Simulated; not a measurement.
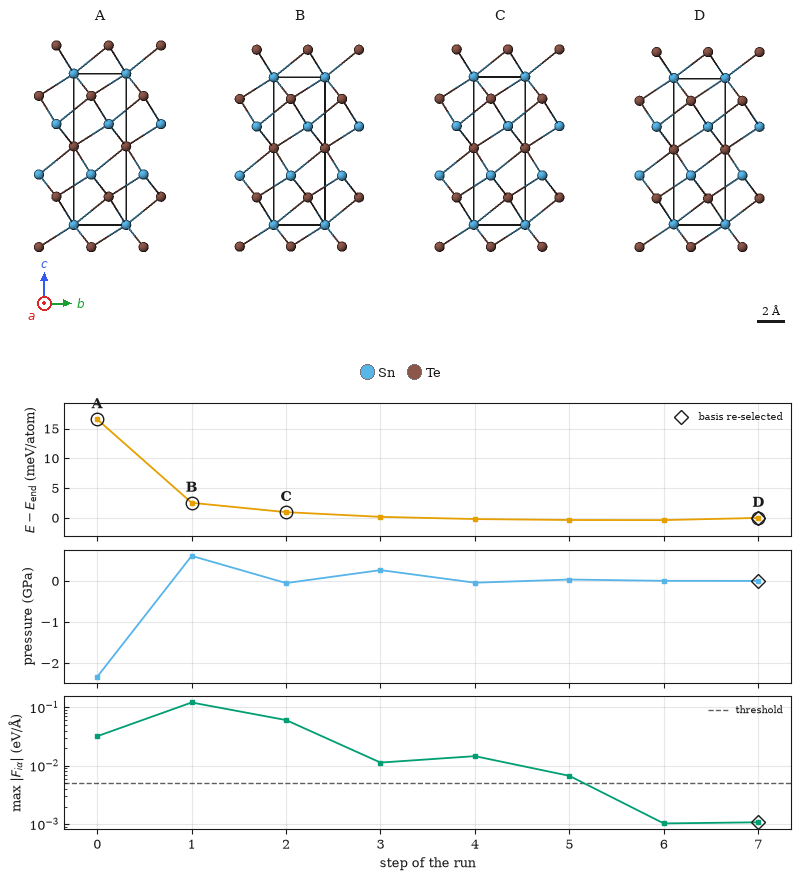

Frames of a relaxation of a crystal of SnTe (built on the rhombohedral host type), marked on the history of the run. The picture is a ball-and-stick view of the conventional cell (3 times the calculation's cell), seen along the a axis. Lengths and directions refer to the drawn axes.

These are results of DFT, PBEsol, plane waves, PAW, not measurements. Settings: plane-wave cutoff 420 eV; k-point mesh 6 × 6 × 6; occupations fermi dirac; smearing width 0.02 eV; no spin polarisation; cell and atoms relaxed; force threshold 0.005 eV/Å.

> Describe the path.

The largest moves relative to the cell, 0.052 Å, are those of Sn and Te atoms. By element the largest moves are Te 0.052 Å, Sn 0.052 Å. The volume changes by −6.6 %, with a = b 4.520 → 4.443 Å (−1.7 %), c 11.316 → 10.943 Å (−3.3 %). Among the contacts that change: Sn–Te 3.358 → 3.216 Å, Sn–Te 3.093 → 3.082 Å. Among the angles between lasting bonds that change: Sn–Te–Sn 173.5° → 176.6°, Te–Sn–Te 173.5° → 176.6°, Te–Sn–Te 84.6° → 87.4°. The space group stays R3m (No. 160). After 6 accepted moves (7 points after the start) the energy has fallen by 16.6 meV per atom. The largest force component goes from 0.032 to 0.0011 eV/Å. Pressure: −2.33 GPa at the start and 0.00 GPa at the end. The SCF was repeated once at an unchanged geometry on a basis and grid sized afresh for the cell, which shifted the energy by 0.4 meV per atom at most. Cost: 10 s on 2 threads of AMD EPYC 7R13 Processor (Zen 3), with other jobs on the host, peak memory 0.53 GiB. Energy changes below include the shifts from bases selected anew. From step 0 to 1: volume −6.8 %, energy −14.0 meV per atom. From step 1 to 2: volume +1.1 %, energy −1.6 meV per atom. From step 2 to 7: Sn and Te atoms move most (0.04 Å), volume −0.9 %, energy −1.0 meV per atom.
